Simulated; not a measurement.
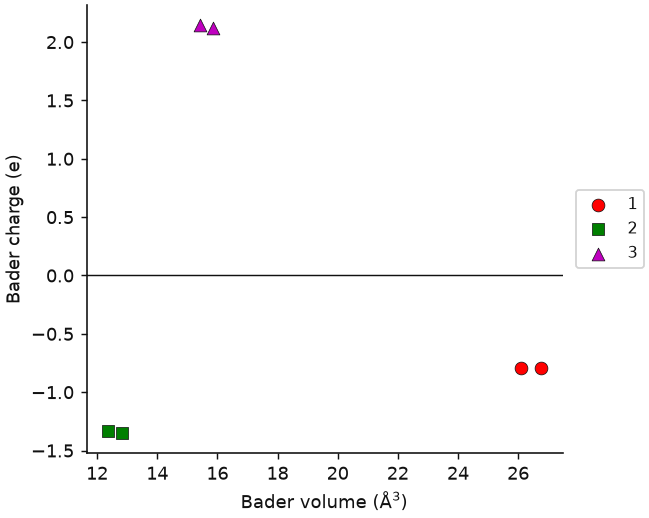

Bader charges of the atoms (positive: electrons lost), against the volumes of their basins.

System: GdClO, space group P1, 6 atoms in the cell, a cell with substituted atoms.

DFT with r2SCAN, PAW plane waves, Ueff = 2.42 eV on Gd f, spin-polarised, 5×5×3 k mesh, 500 eV cutoff, Fermi-Dirac smearing of 0.1 eV.

Which number is which element?

Answer. 1 is Cl; 2 is O; 3 is Gd. The Bader charges are Gd +2.13 e, Cl −0.79 e and O −1.34 e.

The structure was built from a prototype or by substitution, so it need not be a known phase. The atoms aren't at rest in this cell (largest force 2.9 eV/Å), so the relaxed material can differ. Spin-orbit coupling is left out, which matters for Gd.

Time and hardware: the run behind this (6 atoms in its input) needed 98 s on one thread (processor not recorded). The program was a development build.
